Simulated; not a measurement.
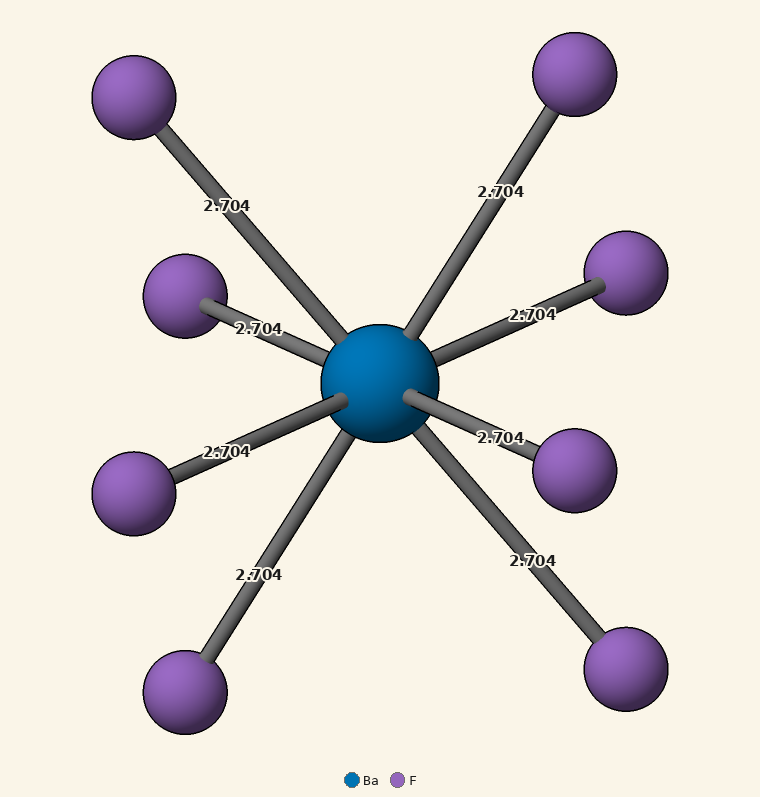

The surroundings of site Ba1 (at 0.000, 0.000, 0.000) in BaF2 (Fm-3m, No. 225), with bond lengths in Å.

Source of the atomic positions: coordinates from a relaxation with the program, DFT, PBE, plane waves, PAW; the starting structure was generated, so it need not be a known form of this composition.

```
Ba F
1.0
     6.24499    0.00000    0.00000
     0.00000    6.24499    0.00000
     0.00000    0.00000    6.24499
Ba F
4 8
Direct
  0.00000 0.00000 0.00000
  0.00000 0.50000 0.50000
  0.50000 0.00000 0.50000
  0.50000 0.50000 0.00000
  0.25000 0.75000 0.75000
  0.25000 0.25000 0.75000
  0.25000 0.25000 0.25000
  0.25000 0.75000 0.25000
  0.75000 0.75000 0.25000
  0.75000 0.25000 0.25000
  0.75000 0.25000 0.75000
  0.75000 0.75000 0.75000
```

Bond valence s = exp((R0 − d)/b), R0 fitted to published crystal structures with b = 0.37 Å; R0 in Å: Ba2+–F 2.172.

Calculate the bond-valence sum of Ba1 from the bonds drawn.

Answer. 8 × 0.237 = 1.90 v.u., against a formal valence of 2: underbonded (bonds long for this ion) by 0.10.

And over the whole structure?

Answer.
```json
{"site": "Ba1", "x, y, z": "0.000, 0.000, 0.000", "formal valence": "+2", "bond-valence sum": "1.90", "difference": "-0.10"}
{"site": "F1", "x, y, z": "0.250, 0.750, 0.750", "formal valence": "−1", "bond-valence sum": "0.95", "difference": "-0.05"}
```

These sums include all anions within 5 Å. The global instability index (root mean square of the differences over all atoms) is 0.07 v.u.: little strain. Cells relaxed with PBE tend to have slightly long bonds, which would lower such sums; a cell held at other lengths needn't follow.

Cost: the PBE relaxation behind this (3 atoms in its input) took 0.88 s of wall time on 2 threads (processor not recorded). The program was a development build.
